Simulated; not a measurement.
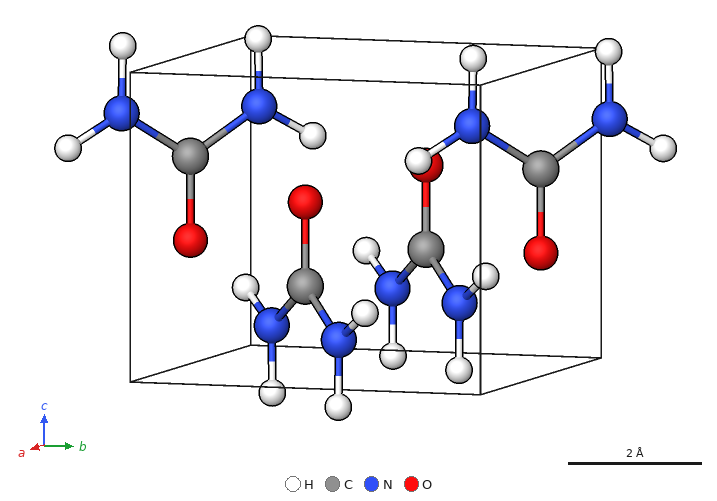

Structure drawing (ball-and-stick), viewed slightly off an axis. Thin lines show the conventional unit cell, with boundary atoms drawn in all their periodic places. Finite groups of bonded atoms are drawn whole.

Pairs joined by sticks: C–N up to 1.71 Å, C–O up to 1.65 Å, H–N up to 1.32 Å (cut-off distances).

The composition is H₄CN₂O.

What does the coordination shell of H look like?

Answer. Each H has one N at about 1.0 Å.

Give the coordination environment of O.

Answer. Each O has one C at about 1.3 Å.

In how many dimensions do the bonds extend?

Answer. The bonds build separate H4CN2O groups.

Origin of the cell: a measured structure from the Crystallography Open Database. Earlier steps of the study may have refined or changed the cell and positions. A calculation with the program used it as input.

At this level of theory the cell isn't at rest (force components up to 0.6 eV/Å), so its distances can differ from those at equilibrium, the more so the softer the solid.

Run time: the run behind this (16 atoms in its input) took 36 s of wall time on one thread (processor not recorded). Command: `dft run input.yaml --threads 1 --pin off --max-ram 2560MiB --backend cpu --events-out ev --progress --plain --runs-dir out`. The program was a development build.
